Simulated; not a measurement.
NiO₂ (space group P4/mmm, No. 123): coordinates from a relaxation with DFT PBE, scalar-relativistic, plane waves, PAW; the starting structure was generated, so it need not be a known form of this composition.

Space group P4/mmm (No. 123). a = 3.532 Å, b = 3.532 Å, c = 4.222 Å, α = 90.00°, β = 90.00°, γ = 90.00°
```tsv
atom	site	symmetry	x	y	z
Ni	1a	4/mmm	0.0000	0.0000	0.0000
O	2f	mmm.	0.5000	0.0000	0.0000
```

Bonds are taken as Ni–O below 2 Å. Simplification: prune 0- and 1-connected atoms, fold 2-connected ones into links.

What net does this leave?

The result is a uninodal 4-connected, two-periodic (layers) net: Ni is a 4-connected node. O becomes part of the edges. It is the sql net, known from the square lattice. The layers lie parallel to (001).

```csv
node,links,point symbol,coordination sequence
Ni,4,4^4.6^2,4 8 12 16 20 24
```

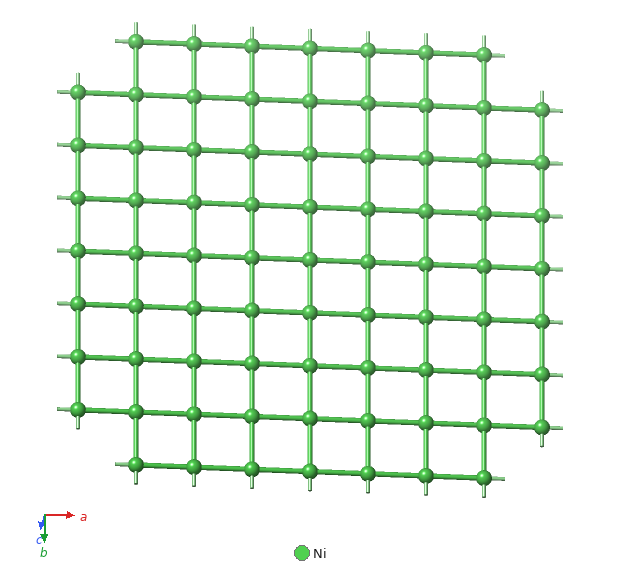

Nodes are coloured by element. One layer is drawn. Edges to nodes outside the piece are drawn as stubs.

Timing: the PBE cell relaxation behind this (3 atoms in its input) took 9.2 min (wall time) on one thread of Intel Xeon Platinum 8375C (Ice Lake), with a peak memory of 0.72 GiB. The host was shared, and the program was a development build.
